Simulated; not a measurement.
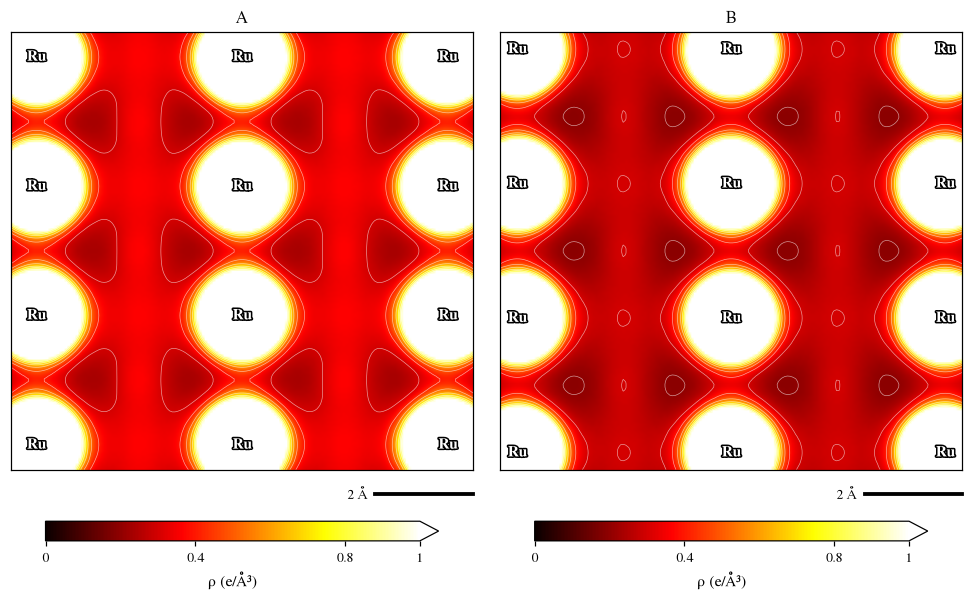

Ru. The valence charge density (pseudo) of two cells that differ in size, on the (100) plane of each (indices in the axes of the calculation cell), at one length scale and on one colour scale: B has 15.3 Å³ an atom and A 13.6.

Level of theory: DFT, PBE, plane waves (420 eV) with PAW, scalar-relativistic.

> What does the compression do to the bonding and the properties?

From the larger cell to the smaller, one Ru–Ru contact goes from 2.75 to 2.65 Å, and the density at its midpoint from 0.34 to 0.41 e/Å³; the pressure goes from −19 to 13 GPa.

Run times: of two timed runs behind this (PBE equation of state), the shorter took 10 s of wall time and the longer 12 s, on one thread of Intel Xeon Platinum 8259CL (Skylake/Cascade Lake). Shared hosts; development build.
